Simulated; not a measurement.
Start from this file.

```cif
data_structure
_symmetry_space_group_name_H-M 'F m -3 m'
_symmetry_Int_Tables_number 225
_cell_length_a 3.4639
_cell_length_b 3.4639
_cell_length_c 3.4639
_cell_angle_alpha 90.000
_cell_angle_beta 90.000
_cell_angle_gamma 90.000
_cell_volume 41.56
loop_
_atom_site_label
_atom_site_type_symbol
_atom_site_symmetry_multiplicity
_atom_site_Wyckoff_symbol
_atom_site_fract_x
_atom_site_fract_y
_atom_site_fract_z
_atom_site_occupancy
Ni1 Ni 4 a 0.00000 0.00000 0.00000 1
```

**Say what kind of structure these coordinates give.**

The element is nickel. Space group: Fm-3m (No. 225). Lattice: face-centred cubic. It belongs to the family called face-centred cubic (Cu type). The cell holds four atoms. Ni is linked to twelve Ni in a cuboctahedral arrangement at 2.45 Å. The bonds build a three-dimensional framework.

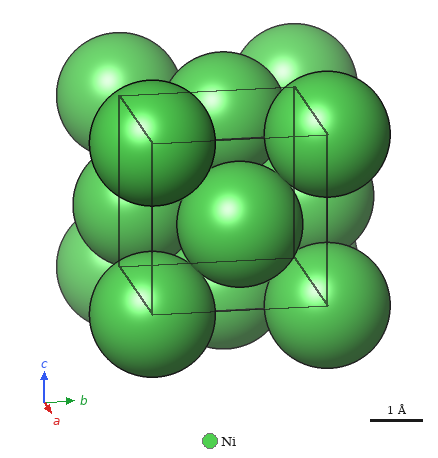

View slightly off an axis, drawn as a space-filling model. The conventional unit cell is drawn as a box. Colours: nickel green.

The cell started as a structure as deposited in the Crystallography Open Database. Earlier steps of the study may have refined or changed the cell and positions. It went into a calculation with the program.
